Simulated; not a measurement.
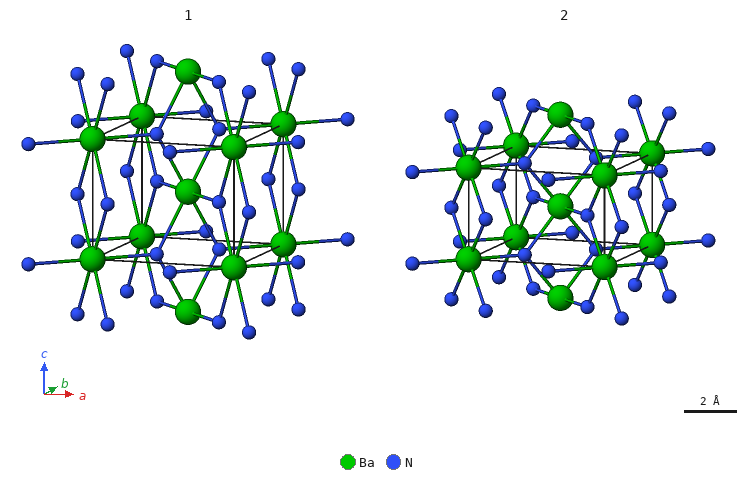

Two geometries of crystalline BaN2 (built on the rutile_136 type) (coarse preliminary run), drawn at one scale. One is the start of a relaxation, the other its converged end. Style: ball-and-stick. Shown: the cell of the calculation, from a free direction.

Method: DFT PBE, scalar-relativistic, plane waves, PAW. Settings: plane-wave cutoff 420 eV; k-point mesh 4 × 4 × 6; occupations gaussian; smearing width 0.1 eV; collinear spin; cell and atoms relaxed; force threshold 0.04 eV/Å; at most 70 steps.

Which one is relaxed?

Answer. Structure 1 is the relaxed one. Case: rutile type (P4_2/mnm, No. 136). The largest moves relative to the cell, 0.25 Å, are those of N atoms. Ba stays in place. Cell: a = b 5.549 → 5.771 Å (+4.0 %), c 3.574 → 4.689 Å (+31.2 %). Volume +41.9 %. Near-neighbour distances that change, for instance: Ba–Ba 3.574 → 4.689 Å, Ba–N 2.348 → 2.699 Å, Ba–N 2.401 → 2.742 Å. Bond angles that change, for instance: N–Ba–N 99.1° → 120.6°, Ba–N–Ba 99.1° → 120.6°, N–Ba–N 80.9° → 59.4°. The space group stays P4_2/mnm (No. 136). The energy falls by 548 meV per atom in 10 accepted moves (12 points after the start). Largest force component: 0.4 eV/Å at the start, 0.0038 eV/Å at the end. The pressure goes from 15.65 to 0.12 GPa. At 2 points the geometry stayed and the basis and grid were re-selected for the new cell (energy shift of 73.7 meV per atom at most each time). The run took 3.2 min on 1 thread of Arm Neoverse V2 (shared host), peak memory 0.5 GiB.
